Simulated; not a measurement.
Run report: Ge, band-structure calculation (part 2 of 2)

Continued. System: Ge (P6₃/mmc, 8 atoms in the cell). Method: DFT, HSE06, plane waves, PAW, no spin polarisation; cutoff 420 eV, 6×6×2 k-mesh, Fermi–Dirac smearing of 0.02 eV. The structure was built on a prototype by a generator. The geometry comes from this level: r2SCAN.

Geometry of the input (Å; fractional positions):
```
4.0046  0.0000  0.0000
-2.0023  3.4681  0.0000
0.0000  0.0000  13.1336
Ge 0.0000  0.0000  0.0005
Ge 0.3333  0.6667  0.2496
Ge 0.0000  0.0000  0.5005
Ge 0.6667  0.3333  0.7496
Ge 0.0000  0.0000  0.1870
Ge 0.3333  0.6667  0.4379
Ge 0.0000  0.0000  0.6870
Ge 0.6667  0.3333  0.9379
```

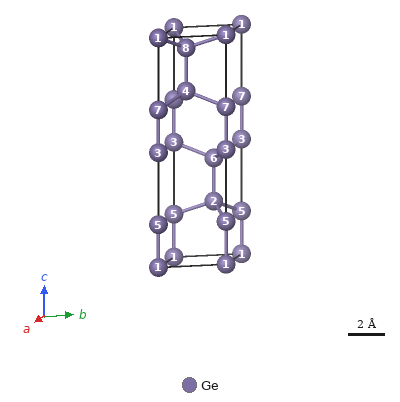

**Figure 1.** The input geometry (ball-and-stick view of the cell of the calculation, seen slightly off an axis; atoms are numbered from 1 in the order of the input).

What the program printed, continued
```
SCF iter   1: F=—  HF=-34366.713755 eV  |F-HF|=—  |Δ(HF+E_count)|=         —  Δρ=1.02e-4  dr2=8.78e-6  ethr=1.25e-6  ⟨swp⟩=4.5  Hψ=1912  notcnv=0
preconditioner: auto → none  [insulator: Δε(μ)=0.573 eV  Ē_g=24.395 eV  σ=0.020 eV  W_gap=1.00  n_scr=52 (ndim 8)  ℏωp=29.1 eV  f_vac=0.069  D(μ)=0.00/eV (n_scr^D=0)]
SCF iter   2: F=—  HF=-34366.713758 eV  |F-HF|=—  |Δ(HF+E_count)|=   3.19e-6  Δρ=9.76e-6  dr2=1.13e-6  ethr=6.90e-9  ⟨swp⟩=4.0  Hψ=2923  notcnv=0
SCF iter   3: F=—  HF=-34366.713764 eV  |F-HF|=—  |Δ(HF+E_count)|=   5.45e-6  Δρ=1.37e-5  dr2=3.21e-7  ethr=1.09e-10  ⟨swp⟩=4.9  Hψ=2962  notcnv=0
SCF iter   4: F=—  HF=-34366.713764 eV  |F-HF|=—  |Δ(HF+E_count)|=   8.52e-8  Δρ=3.47e-6  dr2=3.54e-8  ethr=1.09e-10  ⟨swp⟩=3.0  Hψ=2436  notcnv=0
SCF iter   5: F=—  HF=-34366.713764 eV  |F-HF|=—  |Δ(HF+E_count)|=   2.43e-7  Δρ=2.69e-6  dr2=8.67e-9  ethr=6.36e-12  ⟨swp⟩=4.7  Hψ=2833  notcnv=0
SCF iter   6: F=—  HF=-34366.713764 eV  |F-HF|=—  |Δ(HF+E_count)|=   8.86e-9  Δρ=5.17e-7  dr2=1.61e-9  ethr=6.36e-12  ⟨swp⟩=3.0  Hψ=2436  notcnv=0
SCF iter   7: F=—  HF=-34366.713764 eV  |F-HF|=—  |Δ(HF+E_count)|=   7.86e-9  Δρ=4.07e-7  dr2=4.99e-10  ethr=1.00e-12  ⟨swp⟩=4.3  Hψ=2647  notcnv=0
SCF iter   8: F=-34366.713764 eV  HF=-34366.713764 eV  |F-HF|=7.28e-12  |Δ(HF+E_count)|=  1.09e-10  Δρ=4.13e-8  dr2=8.44e-11  ethr=1.00e-12  ⟨swp⟩=3.0  Hψ=1682  notcnv=0
SCF 3 converged in 8 iterations: F = -34366.713764 eV  dr2 = 8.44e-11
  Residual-converged pass: ⟨swp⟩=3.0  Hψ=2073  notcnv=0  max |occ|·‖R‖ = 2.6e-7 eV (tolerance 2.7e-7 eV)  dr2=8.56e-11  dr2_onsite=4.63e-12  max |Δocc| = 1.1e-15
  greatest PAW one-centre occupation: 0.998 electrons in one spin orbital (limit 2), on the Ge atom at site 7 (counted from 0), in its partial waves of l = 2
hybrid outer 2: dexx = +7.959e-6 eV, tail = 1.22e-7 eV, Δε = 3.98e-3 eV (about 1.22e-4 eV left of the loop's levels), ΔF = 1.07e-3 eV/Å (tail 4.44e-4)
Exchange kernel: α = 0.2500, screened, ω = 0.2079 Å⁻¹, Wigner–Seitz truncation, v(0) = 1046.7700 eV·Å³, q-mesh 6×6×2, nearest image of the exchange supercell L = 24.03 Å, pair-density grid 24×24×64, without the augmentation charges, whose exchange is taken in its separable form by FFT convolution over the k-point mesh (sized by the pseudopotential files, 24×24×90 at the most), smooth part of the exact exchange by density-matrix convolution
Frozen-core exchange: fock
SCF iter   1: F=—  HF=-34366.713765 eV  |F-HF|=—  |Δ(HF+E_count)|=         —  Δρ=1.78e-6  dr2=2.65e-9  ethr=5.45e-10  ⟨swp⟩=6.4  Hψ=1935  notcnv=0
preconditioner: auto → none  [insulator: Δε(μ)=0.574 eV  Ē_g=24.394 eV  σ=0.020 eV  W_gap=1.00  n_scr=52 (ndim 8)  ℏωp=29.1 eV  f_vac=0.070  D(μ)=0.00/eV (n_scr^D=0)]
SCF iter   2: F=—  HF=-34366.713765 eV  |F-HF|=—  |Δ(HF+E_count)|=  2.84e-10  Δρ=2.76e-7  dr2=2.07e-10  ethr=2.19e-12  ⟨swp⟩=4.0  Hψ=2840  notcnv=0
SCF iter   3: F=-34366.713765 eV  HF=-34366.713765 eV  |F-HF|=6.55e-11  |Δ(HF+E_count)|=  9.46e-10  Δρ=8.05e-8  dr2=1.90e-11  ethr=1.00e-12  ⟨swp⟩=3.4  Hψ=1894  notcnv=0
SCF 4 converged in 3 iterations: F = -34366.713765 eV  dr2 = 1.90e-11
  Residual-converged pass: ⟨swp⟩=3.0  Hψ=2286  notcnv=0  max |occ|·‖R‖ = 2.5e-7 eV (tolerance 2.7e-7 eV)  dr2=2.08e-11  dr2_onsite=9.20e-11  max |Δocc| = 4.5e-16
hybrid outer 3: dexx = +1.198e-9 eV, tail = 2.49e-10 eV, Δε = 7.72e-5 eV (about 7.51e-6 eV left of the loop's levels), ΔF = 8.04e-6 eV/Å (tail 2.90e-5)
NSCF: frozen V_eff on 8 k-points
hybrid SCF converged: 3 outer / 18 inner (+11 warm-up), last move |dexx| = 1.20e-9 eV, tail = 2.49e-10 eV
Stability not checked: this state was not tested for a lower state beside it, because the functional holds exact exchange (a hybrid, or Hartree-Fock), whose exchange loop this test does not read (fock_operator; see scf.lower_state_search)
Free energy (F): -34366.713765 eV
Frozen-core exchange: fock
Harris-Foulkes:  -34366.713765 eV  (|F-HF|=6.55e-11)
Internal energy: -34366.713765 eV  (E = F + TS)
E sigma→0 (E₀):  -34366.713765 eV
Entropy (-TS):   -0.000000 eV (-0.000 meV/atom)
Fermi energy:    8.543667 eV
--- Per-component energies (eV) ---
  E_band       = -1506.588997
  E_kinetic    = 884.275570
  E_local      = -19837.869235  (includes V_loc(G=0)·N_el)
  E_nonlocal   = 3357.252747
  E_hartree    = 8721.907896
  E_xc         = -486.453569
  E_vxc        = -415.024894  (∫ρ·V_xc dr)
  E_exx        = -436.048856  (= α·E_x^exact, valence–valence)
  E_paw        = -15851.482761  (= ΣΔE_a)
  E_vpaw       = -2066.944044  (= ΣTr[D̂ρ^β])
  E_aug_tail   = 0.002867  (compensation charges beyond the density's cutoff)
  E_ewald      = -10715.375434
  E_core_change = -2.922989  (= ΣΔE_core)
  E_smearing   = -0.000000  (= −TS)
  E_closure    = 0.000002  (closes the sum)
  Σ components = -34366.713765   (vs F -34366.713765, Δ=0.00e0)
--- Forces (eV/Å), atoms counted from 1 ---
  atom   1  Ge    -0.00000000    -0.00000000    -0.01140510
  atom   2  Ge     0.00000000    -0.00000000     0.00592452
  atom   3  Ge    -0.00000000     0.00000000    -0.01140510
  atom   4  Ge    -0.00000000     0.00000000     0.00592452
  atom   5  Ge     0.00000000     0.00000000     0.01140510
  atom   6  Ge    -0.00000000    -0.00000000    -0.00592452
  atom   7  Ge    -0.00000000    -0.00000000     0.01140510
  atom   8  Ge     0.00000000     0.00000000    -0.00592452
  max |Σ_I F_I| component: 3.70e-17 eV/Å
--- Stress (GPa, compression-positive) ---
        0.465052       0.000000       0.000000
        0.000000       0.465052       0.000000
        0.000000       0.000000       0.377568
  P = ⅓ Tr σ = 0.4359 GPa (4.359 kbar)
--- Band table (eV; the first three rows and the last of 14) ---
  k-point 0: bands = ["-19.8123", "-19.8123", "-19.8032", "-19.8032", "-19.7987", "-19.7987", "-19.7863", "-19.7817", "-19.7805", "-19.7805", "-19.7688", "-19.7653", "-19.7485", "-19.7485", "-19.7230", "-19.7230", "-19.7186", "-19.7186", "-19.7013", "-19.7013", "-19.5734", "-19.5734", "-19.5644", "-19.5628", "-19.5628", "-19.5589", "-19.5589", "-19.5571", "-19.5551", "-19.5466", "-19.5427", "-19.5427", "-19.5243", "-19.5243", "-19.5101", "-19.5101", "-19.5075", "-19.5075", "-19.4996", "-19.4996", "-5.8401", "-5.0368", "-5.0090", "-3.5358", "-0.0999", "3.0930", "3.1514", "6.6186", "6.6186", "7.2126", "7.2126", "7.3041", "7.3041", "8.1266", "8.2496", "8.2496", "8.8239", "9.0108", "9.3409", "9.6936", "11.2416", "11.2416"]
  k-point 1: bands = ["-19.8095", "-19.8095", "-19.8095", "-19.8095", "-19.7887", "-19.7887", "-19.7887", "-19.7887", "-19.7843", "-19.7843", "-19.7668", "-19.7668", "-19.7380", "-19.7380", "-19.7380", "-19.7380", "-19.7068", "-19.7068", "-19.7068", "-19.7068", "-19.5697", "-19.5697", "-19.5697", "-19.5697", "-19.5621", "-19.5621", "-19.5500", "-19.5500", "-19.5500", "-19.5500", "-19.5495", "-19.5495", "-19.5178", "-19.5178", "-19.5178", "-19.5178", "-19.5021", "-19.5021", "-19.5021", "-19.5021", "-5.6309", "-5.6309", "-4.1305", "-4.1305", "0.9355", "0.9355", "5.7705", "5.7705", "6.7861", "6.7861", "6.7861", "6.7861", "7.8898", "7.8898", "7.8898", "7.8898", "8.9910", "8.9910", "10.0673", "10.0673", "11.6434", "11.6434"]
  k-point 2: bands = ["-19.8280", "-19.8176", "-19.8098", "-19.8093", "-19.8078", "-19.8040", "-19.7960", "-19.7882", "-19.7813", "-19.7717", "-19.7671", "-19.7465", "-19.7365", "-19.7291", "-19.7096", "-19.7082", "-19.7080", "-19.7030", "-19.6841", "-19.6822", "-19.6073", "-19.5992", "-19.5957", "-19.5819", "-19.5758", "-19.5705", "-19.5695", "-19.5570", "-19.5540", "-19.5416", "-19.5383", "-19.5310", "-19.5283", "-19.5194", "-19.5055", "-19.5039", "-19.5025", "-19.5012", "-19.4907", "-19.4833", "-5.5090", "-4.7079", "-4.6818", "-3.1924", "-0.0814", "2.7632", "2.7911", "4.5601", "5.2923", "5.4814", "5.8040", "5.9996", "6.6911", "6.7035", "7.5542", "7.7402", "10.0830", "10.3439", "10.3786", "11.0280", "11.6242", "11.8978"]
  k-point 13: bands = ["-19.8367", "-19.8367", "-19.8290", "-19.8290", "-19.8279", "-19.8279", "-19.8161", "-19.8161", "-19.7311", "-19.7311", "-19.7202", "-19.7202", "-19.6784", "-19.6784", "-19.6655", "-19.6655", "-19.6524", "-19.6524", "-19.6517", "-19.6517", "-19.6424", "-19.6424", "-19.6356", "-19.6356", "-19.6169", "-19.6169", "-19.6007", "-19.6007", "-19.5948", "-19.5948", "-19.5810", "-19.5810", "-19.4907", "-19.4907", "-19.4863", "-19.4863", "-19.4766", "-19.4766", "-19.4686", "-19.4686", "-2.5463", "-2.5463", "-2.4855", "-2.4855", "-0.3877", "-0.3877", "-0.3420", "-0.3420", "3.2084", "3.2084", "3.8500", "3.8500", "5.1598", "5.1598", "5.5481", "5.5481", "10.1554", "10.1554", "11.6425", "11.6425", "13.3711", "13.3711"]
```

File rho_z.tsv
```
# z_ang	rho[e/angstrom^3]
# format = dft-planar-average/11
# lattice	4.004599744	0.000000000	0.000000000
# lattice	-2.002299872	3.468085110	0.000000000
# lattice	0.000000000	0.000000000	13.133630401
# sites	8
# site	32	0.000000000	0.000000000	0.006386984
# site	32	-0.000000000	2.312056740	3.277991426
# site	32	0.000000000	0.000000000	6.573202185
# site	32	2.002299872	1.156028370	9.844806627
# site	32	0.000000000	0.000000000	2.456168716
# site	32	-0.000000000	2.312056740	5.751379474
# site	32	0.000000000	0.000000000	9.022983916
# site	32	2.002299872	1.156028370	12.318194675
0.000000	1.471209e0
0.145929	1.210886e0
0.291858	7.289035e-1
0.437788	3.880185e-1
0.583717	2.293419e-1
0.729646	1.613814e-1
0.875575	1.288298e-1
1.021505	1.127570e-1
1.167434	1.055383e-1
1.313363	1.060515e-1
1.459292	1.141747e-1
1.605221	1.317917e-1
1.751151	1.672721e-1
1.897080	2.425088e-1
2.043009	4.189664e-1
2.188938	7.859301e-1
2.334868	1.265027e0
2.480797	1.469423e0
2.626726	1.215431e0
2.772655	8.708763e-1
2.918585	8.163624e-1
3.064514	1.100789e0
3.210443	1.433914e0
3.356372	1.372696e0
3.502301	9.281851e-1
3.648231	5.042399e-1
3.794160	2.791214e-1
3.940089	1.823764e-1
4.086018	1.382349e-1
4.231948	1.159969e-1
4.377877	1.051513e-1
4.523806	1.017366e-1
4.669735	1.060889e-1
4.815664	1.180042e-1
4.961594	1.422288e-1
5.107523	1.905512e-1
5.253452	2.981379e-1
5.399381	5.463748e-1
5.545311	9.905675e-1
5.691240	1.407969e0
5.837169	1.406736e0
5.983098	1.053185e0
6.129028	8.025732e-1
6.274957	9.027348e-1
6.420886	1.262747e0
6.566815	1.471209e0
6.712744	1.210886e0
6.858674	7.289035e-1
7.004603	3.880185e-1
7.150532	2.293419e-1
7.296461	1.613814e-1
7.442391	1.288298e-1
7.588320	1.127570e-1
7.734249	1.055383e-1
7.880178	1.060515e-1
8.026107	1.141747e-1
8.172037	1.317917e-1
8.317966	1.672721e-1
8.463895	2.425088e-1
8.609824	4.189664e-1
8.755754	7.859301e-1
8.901683	1.265027e0
9.047612	1.469423e0
9.193541	1.215431e0
9.339471	8.708763e-1
9.485400	8.163624e-1
9.631329	1.100789e0
9.777258	1.433914e0
9.923187	1.372696e0
10.069117	9.281851e-1
10.215046	5.042399e-1
10.360975	2.791214e-1
10.506904	1.823764e-1
10.652834	1.382349e-1
10.798763	1.159969e-1
10.944692	1.051513e-1
11.090621	1.017366e-1
11.236550	1.060889e-1
11.382480	1.180042e-1
11.528409	1.422288e-1
11.674338	1.905512e-1
11.820267	2.981379e-1
11.966197	5.463748e-1
12.112126	9.905675e-1
12.258055	1.407969e0
12.403984	1.406736e0
12.549913	1.053185e0
12.695843	8.025732e-1
12.841772	9.027348e-1
12.987701	1.262747e0
```

File v_z.tsv
```
# z_ang	v_es[eV]	v_tot[eV]
# format = dft-planar-average/11
# xc	hse06
# density_cutoff_ev	1680
# datasets	Ge=:simpson_from_first_knot:soft:fock:shift=0
# lattice	4.004599744	0.000000000	0.000000000
# lattice	-2.002299872	3.468085110	0.000000000
# lattice	0.000000000	0.000000000	13.133630401
# sites	8
# site	32	0.000000000	0.000000000	0.006386984
# site	32	-0.000000000	2.312056740	3.277991426
# site	32	0.000000000	0.000000000	6.573202185
# site	32	2.002299872	1.156028370	9.844806627
# site	32	0.000000000	0.000000000	2.456168716
# site	32	-0.000000000	2.312056740	5.751379474
# site	32	0.000000000	0.000000000	9.022983916
# site	32	2.002299872	1.156028370	12.318194675
0.000000	5.271339e-1	-8.605521e0
0.145929	1.759623e0	-6.996220e0
0.291858	3.044407e0	-5.237338e0
0.437788	4.454550e0	-3.271321e0
0.583717	5.982302e0	-1.160197e0
0.729646	7.567895e0	9.138902e-1
0.875575	8.983380e0	2.673523e0
1.021505	9.895448e0	3.790755e0
1.167434	1.028610e1	4.275389e0
1.313363	1.026102e1	4.243992e0
1.459292	9.812871e0	3.689208e0
1.605221	8.829047e0	2.484161e0
1.751151	7.371652e0	6.642757e-1
1.897080	5.786308e0	-1.426061e0
2.043009	4.270966e0	-3.528245e0
2.188938	2.878055e0	-5.467379e0
2.334868	1.603545e0	-7.205579e0
2.480797	3.795634e-1	-8.791554e0
2.626726	-6.246723e-1	-1.004403e1
2.772655	-1.166847e0	-1.074515e1
2.918585	-1.236132e0	-1.083769e1
3.064514	-8.421338e-1	-1.031884e1
3.210443	3.547457e-2	-9.218575e0
3.356372	1.221794e0	-7.706039e0
3.502301	2.473742e0	-6.013817e0
3.648231	3.821841e0	-4.140347e0
3.794160	5.301959e0	-2.063607e0
3.940089	6.875836e0	7.123073e-2
4.086018	8.410360e0	2.049841e0
4.231948	9.569038e0	3.495862e0
4.377877	1.017896e1	4.185562e0
4.523806	1.035113e1	4.350737e0
4.669735	1.012903e1	4.134296e0
4.815664	9.454923e0	3.357424e0
4.961594	8.231358e0	1.822284e0
5.107523	6.676381e0	-1.923349e-1
5.253452	5.110882e0	-2.330325e0
5.399381	3.645580e0	-4.386968e0
5.545311	2.314184e0	-6.233354e0
5.691240	1.067527e0	-7.907839e0
5.837169	-9.754405e-2	-9.384290e0
5.983098	-9.181391e-1	-1.041662e1
6.129028	-1.252240e0	-1.085982e1
6.274957	-1.125904e0	-1.069038e1
6.420886	-5.219116e-1	-9.915087e0
6.566815	5.271339e-1	-8.605521e0
6.712744	1.759623e0	-6.996220e0
6.858674	3.044407e0	-5.237338e0
7.004603	4.454550e0	-3.271321e0
7.150532	5.982302e0	-1.160197e0
7.296461	7.567895e0	9.138902e-1
7.442391	8.983380e0	2.673523e0
7.588320	9.895448e0	3.790755e0
7.734249	1.028610e1	4.275389e0
7.880178	1.026102e1	4.243992e0
8.026107	9.812871e0	3.689208e0
8.172037	8.829047e0	2.484161e0
8.317966	7.371652e0	6.642757e-1
8.463895	5.786308e0	-1.426061e0
8.609824	4.270966e0	-3.528245e0
8.755754	2.878055e0	-5.467379e0
8.901683	1.603545e0	-7.205579e0
9.047612	3.795634e-1	-8.791554e0
9.193541	-6.246723e-1	-1.004403e1
9.339471	-1.166847e0	-1.074515e1
9.485400	-1.236132e0	-1.083769e1
9.631329	-8.421338e-1	-1.031884e1
9.777258	3.547457e-2	-9.218575e0
9.923187	1.221794e0	-7.706039e0
10.069117	2.473742e0	-6.013817e0
10.215046	3.821841e0	-4.140347e0
10.360975	5.301959e0	-2.063607e0
10.506904	6.875836e0	7.123073e-2
10.652834	8.410360e0	2.049841e0
10.798763	9.569038e0	3.495862e0
10.944692	1.017896e1	4.185562e0
11.090621	1.035113e1	4.350737e0
11.236550	1.012903e1	4.134296e0
11.382480	9.454923e0	3.357424e0
11.528409	8.231358e0	1.822284e0
11.674338	6.676381e0	-1.923349e-1
11.820267	5.110882e0	-2.330325e0
11.966197	3.645580e0	-4.386968e0
12.112126	2.314184e0	-6.233354e0
12.258055	1.067527e0	-7.907839e0
12.403984	-9.754405e-2	-9.384290e0
12.549913	-9.181391e-1	-1.041662e1
12.695843	-1.252240e0	-1.085982e1
12.841772	-1.125904e0	-1.069038e1
12.987701	-5.219116e-1	-9.915087e0
```

Results in brief

```json
{"quantity": "outcome", "value": "converged"}
{"quantity": "space group (tolerance 0.01 Å)", "value": "P6₃/mmc (194)"}
{"quantity": "electrons treated", "value": "112"}
{"quantity": "free energy", "value": "−34366.7138 eV"}
{"quantity": "Fermi energy", "value": "8.544 eV"}
{"quantity": "band gap", "value": "0.57 eV"}
{"quantity": "pressure", "value": "0.44 GPa"}
{"quantity": "largest force (length of the vector)", "value": "0.011 eV/Å"}
{"quantity": "hardware", "value": "4 threads of INTEL XEON PLATINUM @ 2.30GHz (Emerald Rapids), 24 GiB of memory available, shared host"}
{"quantity": "wall time", "value": "2.6 min (CPU time 9.5 min)"}
{"quantity": "peak memory", "value": "3.7 GiB"}
```

Remarks

Warnings of the run: the exchange loop's threshold is looser than advised for the stress; the SCF threshold is looser than advised for the printed stress.
